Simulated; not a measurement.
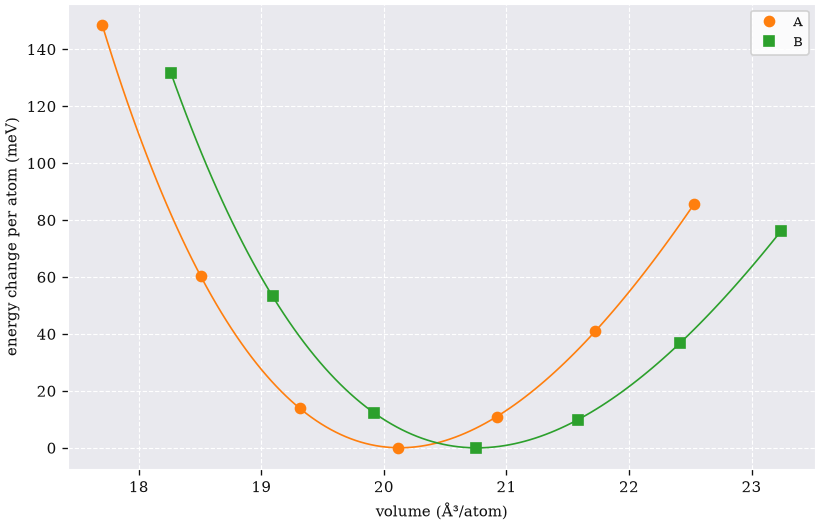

The figure compares two calculations of the energy against volume, each curve from its own zero. The first is for Au, space group Pm-3m (No. 221).

The cell holds 1 atom.

Method: plane-wave DFT, scalar-relativistic PAW made under PBE with cores redone for the functional, no dispersion; the given relaxed cell is scaled uniformly, energy at zero smearing counts from the unscaled cell, pressure at the given Fermi-Dirac smearing is positive in compression. Level: PBE, no spin polarisation.

- wave cutoff: 420 eV
- smearing width: 0.1 eV
- k mesh: 13×13×13

In the second, the level changes from PBE to r2SCAN, each curve being scaled from that level's own relaxed cell. The second calculation uses wave cutoff 500 eV.

**Which of A and B is the second calculation, and what did the change do?**

A. The equilibrium volume falls from 20.76 to 20.13 Å³/atom (−3.0 %) and the bulk modulus rises from 106 to 123 GPa (+16 %).

V0 and the bulk modulus come from third-order Birch–Murnaghan fits.

Wall-clock times: PBE equation of state (7 runs), 2.4 to 4.3 s each; r2SCAN equation of state (7 runs), 3.2 to 6.8 s each. They ran on one thread of Intel Xeon Platinum 8259CL (Skylake/Cascade Lake). This isn't a like-for-like benchmark. The hosts were shared, so the times are rough. The program was a development build.
